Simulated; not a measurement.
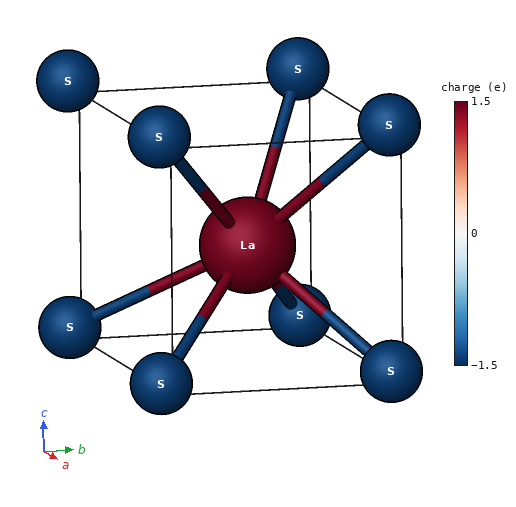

We look at a ball-and-stick model of the crystal slightly off an axis. The simulation cell is outlined; an atom on or near a face, edge or corner is repeated at each equivalent position. The atoms of this LaS cell are coloured by their Bader charge.

Results below were computed with DFT, PAW plane waves, r2SCAN; the settings were a 500 eV plane-wave basis, a 5×5×5 sampling of the Brillouin zone, Gaussian smearing of 0.011 eV, no spin polarisation.

> Summarise the charge transfer.

Most positive: La; most negative: S. Charges: about La +1.4 e; S -1.4 e.

This is a generated cell, made by putting these elements into a known structure type (the compound may or may not exist in this form), with the atoms shaken, not relaxed. A calculation with the program used it as input.

At this level of theory the cell isn't at rest (stretched, at -9 GPa), so its distances can differ from those at equilibrium, the more so the softer the solid.

Time and hardware: the run behind this (2 atoms in its input) took 31 s on one thread (processor not recorded). The program was a development build.
